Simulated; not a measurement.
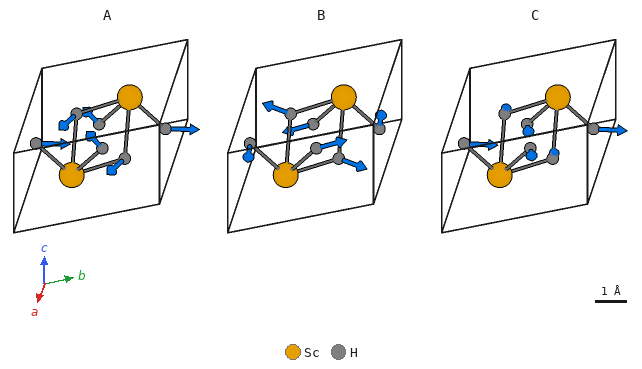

Modes of a crystal of ScH3 (a generated structure), space group P6₃/m (No. 176), at the zone centre (one member of each degenerate set). Displacements are drawn as blue arrows; their common scale and sign are arbitrary. Style: ball-and-stick. Shown: the cell of the calculation, from a free direction.

Theory: DFT PBE, scalar-relativistic, plane waves, PAW.

Frequencies are those without the non-analytic (LO–TO) term.

> Give the symmetry species and the selection rules of each.

A is B_u, silent by symmetry (neither infrared- nor Raman-active) (1351 cm⁻¹). B is A_g, Raman-active by symmetry (845 cm⁻¹). C is E₁u, infrared-active by symmetry (1124 cm⁻¹). The crystal has a centre of inversion, so no mode is both.

Time and hardware: the PBE phonon run behind this needed 8.2 min of wall time on one thread of Arm Neoverse V2, with a peak memory of 1.1 GiB. The host was shared, and the program was a development build.
